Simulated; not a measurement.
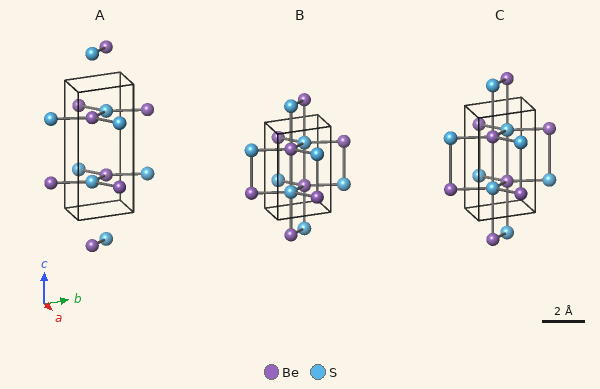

3 geometries from one relaxation of solid BeS (built on the h-MgO (five-fold) type), in shuffled order. The picture is a ball-and-stick view of the cell of the calculation, seen slightly off an axis.

Method: DFT, PBEsol, plane waves, PAW. Settings: plane-wave cutoff 420 eV; k-point mesh 9 × 9 × 6; occupations fermi dirac; smearing width 0.03 eV; no spin polarisation; cell and atoms relaxed; force threshold 0.01 eV/Å; at most 120 steps.

### Order the frames from highest to lowest energy.

B, C, A. They are steps 0, 4, 15, at +813 meV per atom, +67.1 meV per atom relative to the last. The energy falls by 813 meV per atom in 13 accepted moves (15 points after the start). All forces vanish by symmetry, so only the cell relaxes. Pressure: 67.22 GPa at the start and 0.02 GPa at the end. The SCF was repeated twice at an unchanged geometry on a basis and grid sized afresh for the cell, which shifted the energy by 14.9 meV per atom at most. No atom moves by more than 0.005 Å relative to the cell. The volume changes by +63.1 %, with a = b 3.321 → 3.472 Å (+4.6 %), c 4.151 → 6.194 Å (+49.2 %). Among the contacts that change: Be–S 2.076 → 3.097 Å, S–S 2.826 → 3.689 Å, Be–S 1.917 → 2.005 Å. Near contacts open, among them: Be–S (2.08 → 3.10 Å). The space group stays P6_3/mmc (No. 194). Cost: 13 s on 2 threads of Arm Neoverse V2, with other jobs on the host, peak memory 0.34 GiB.
